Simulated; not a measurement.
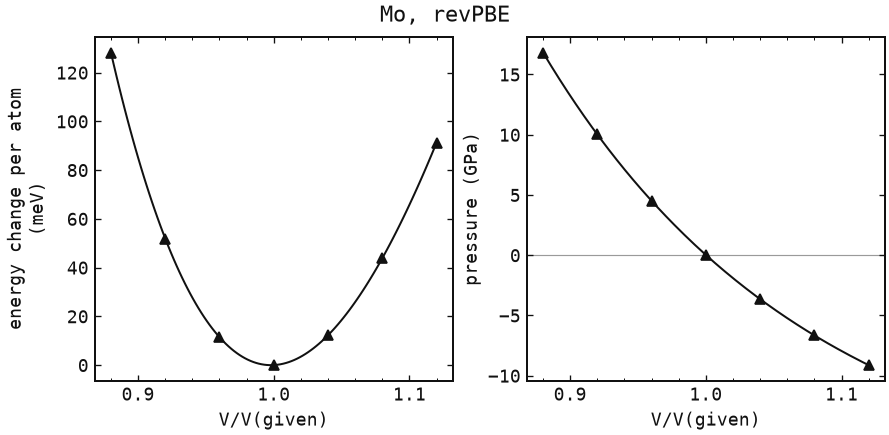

Plotted: energy change per atom and pressure against V/V(given) for Mo, space group Fd-3m (No. 227).

Cell as given: a = 4.043 Å, b = 4.043 Å, c = 4.043 Å, α = 60.00°, β = 60.00°, γ = 60.00°; 2 atoms.

Computed with an electronic-structure code: plane-wave DFT, scalar-relativistic PAW made under PBE with cores redone for the functional, no dispersion; the given relaxed cell is scaled uniformly, energy at zero smearing counts from the unscaled cell, pressure at the given Fermi-Dirac smearing is positive in compression. Level: revPBE, no spin polarisation.

wave cutoff 420 eV; smearing width 0.1 eV; k mesh 11×11×11.

V(given) is 23.37 Å³/atom.

Question: How stiff is the solid, and where is its volume at rest?

Answer: A third-order Birch–Murnaghan fit gives V0 = 23.32 Å³/atom, B0 = 102 GPa and B′ = 4.1.

Question: Read off the course of the pressure.

Answer: It falls from 16.82 GPa at V/V(given) 0.88 to −9.13 GPa at 1.12, and changes sign near 1.00.

The computed values:

```tsv
V/V(given)	energy change per atom (meV)	pressure (GPa)
0.88	128	16.82
0.92	52	10.02
0.96	11	4.51
1.00	0	0.02
1.04	12	-3.65
1.08	44	-6.66
1.12	91	-9.13
```

Time and hardware: 7 timed runs behind this (revPBE equation of state; inputs of 2 atoms) needed 1.2 to 2 s of wall time each (median 1.5 s), on 2 threads of Intel Xeon Platinum 8488C (Sapphire Rapids). The hosts were shared, so the times are rough. The program was a development build.
